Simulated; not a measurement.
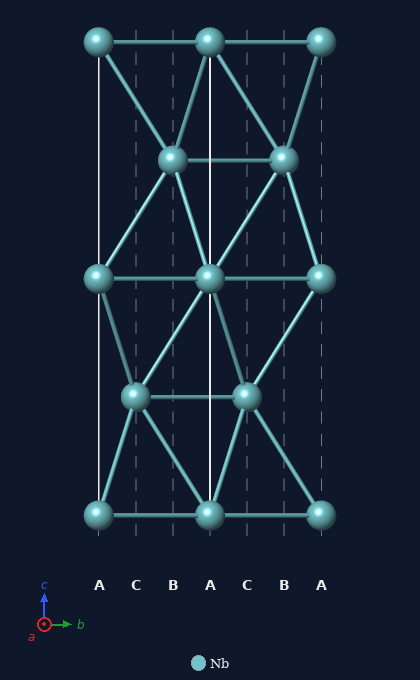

The picture looks along a close-packed row of the hexagonal mesh; c points upwards. The dashed lines mark the three columns A (0, 0), B (1/3, 2/3) and C (2/3, 1/3). The sequence starts with the first layer at or above the cell's origin.

The compound is Nb (space group P6_3/mmc, No. 194), taken as coordinates from a relaxation with the program, DFT PBEsol, scalar-relativistic, plane waves, PAW; the starting structure was generated, so it need not be a known form of this composition.

### List the layers of one repeat.

Nb(A) – Nb(C) – Nb(A) – Nb(B) (four layers in 10.41 Å).

### Taking all atoms as equal spheres, what packing is it?

As equal spheres, ACAB: a mixed close packing, (ch) in Jagodzinski's notation.

### What short polytype symbol fits?

Polytype symbol 4H, Ramsdell's symbol (number of layers in the repeat and lattice).

Time and hardware: the PBEsol cell relaxation behind this (4 atoms in its input) needed 89 s of wall time on one thread (processor not recorded). The program was a development build.
